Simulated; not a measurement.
```xyz
16
Lattice="-6.2283 6.2226 0.1104 -6.2284 0.1103 6.2228 -0.0926 6.2406 6.2407" Properties=species:S:1:pos:R:3 pbc="T T T"
Se   -9.3959    9.3211    9.3211
Se   -6.1820    6.2854    9.3430
Se   -6.1832    9.3415    6.2860
Se   -9.3494    6.1998    6.2013
Se   -3.1667    6.1539    6.1549
Se   -6.1372    3.1652    6.2223
Se   -6.1355    6.2219    3.1665
Se   -3.1209    3.0342    3.0340
Sn   -3.2274    3.2042    0.1496
Sn   -3.2283    0.1488    3.2057
Sn   -3.2736    6.3259    3.2704
Sn   -3.2733    3.2696    6.3263
Pb   -0.0592    0.0497    0.0505
Pb   -0.1047    3.1707    3.1718
Pb   -6.2870    3.2165    3.2172
Pb   -6.3329    6.3374    6.3382
```

Space group Pm (the run itself found P1); a generated structure, not necessarily the stable one.

Computed with an electronic-structure code, DFT PBE, scalar-relativistic, plane waves, PAW.

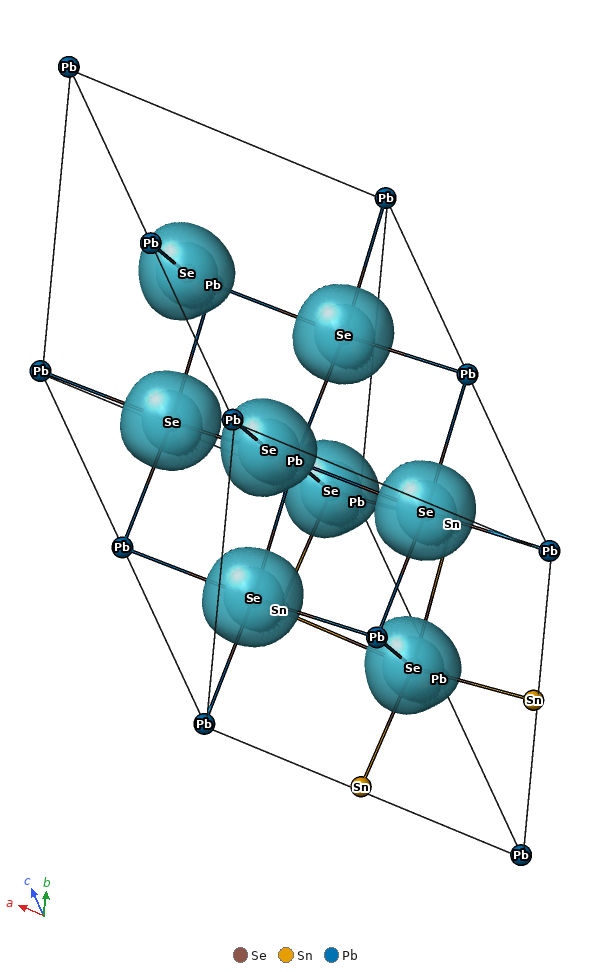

SnPbSe2. Isosurface of the ELF at 0.75 (cyan), seen at an oblique angle. Only the valence region is drawn (cores and ρ < 0.01 e/Å³ removed). Sticks mark near contacts.

Question: Where are the electrons localised?

Answer: The ELF exceeds this value in eight regions wrapped around Se (the valence shell of each), counted in one cell of 16 atoms. Any copies at cell faces, edges or corners count once. Profiles from the grid: Sn–Se (2.86 Å): the ELF is about 0.50 at the midpoint and 0.30 at its lowest between the atoms. Pb–Se (3.01 Å): the ELF is about 0.30 at the midpoint.

Run time: the PBE single point behind this (16 atoms in its input) took 96 s (wall time) on 4 threads of Intel Xeon 6975P-C (Granite Rapids), with a peak memory of 3.3 GiB. The command was `dft run input.yaml --threads 4 --pin off --max-ram 9216MiB --backend cpu --events-out ev --progress --plain --runs-dir out`. The host was shared, so the time is rough. The program was a development build.
